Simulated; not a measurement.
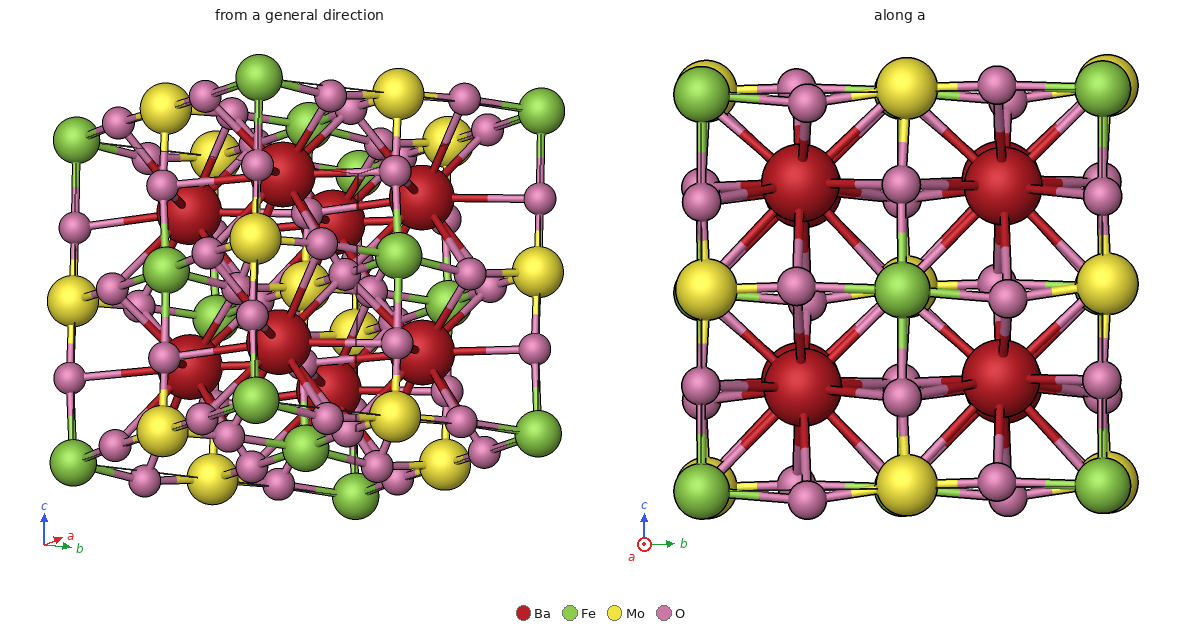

The structure above is drawn in ball-and-stick style and viewed from a general direction and along the a axis. The lines enclose the drawn cell (a repeat of the simulation cell); boundary atoms appear with their images.

Cell constants: a = 8.12 Å, b = 7.90 Å, c = 7.82 Å, α = 89.19°, β = 88.93°, γ = 89.64°.

Contacts drawn as bonds: Ba–O up to 3.41 Å, Fe–O up to 2.57 Å, Mo–O up to 2.40 Å (cut-off distances).

The composition is Ba2FeMoO6.

Question: How many neighbours does Mo have, and of what kind?

Answer: Each Mo has six O in a distorted octahedral arrangement at about 1.7 to 2.0 Å.

Question: What is the topology of the bonding, in broad terms?

Answer: The bonds build a three-dimensional framework.

Question: Which ideal structure underlies this cell?

Answer: It is a distorted form of a face-centred cubic structure, space group Fm-3m (No. 225) within 0.60 Å: double perovskite (elpasolite, K₂NaAlF₆ type).

Shown is a known structure type with the cell strained and the atoms shaken on purpose, as it stood before any relaxation. It was run through an electronic-structure code as a DFT input.

At this level of theory the cell isn't at rest (compressed, at 18 GPa), so its distances can differ from those at equilibrium, the more so the softer the solid.

Run time: the run behind this (10 atoms in its input) took 3 min on 2 threads (processor not recorded). The program was a development build.
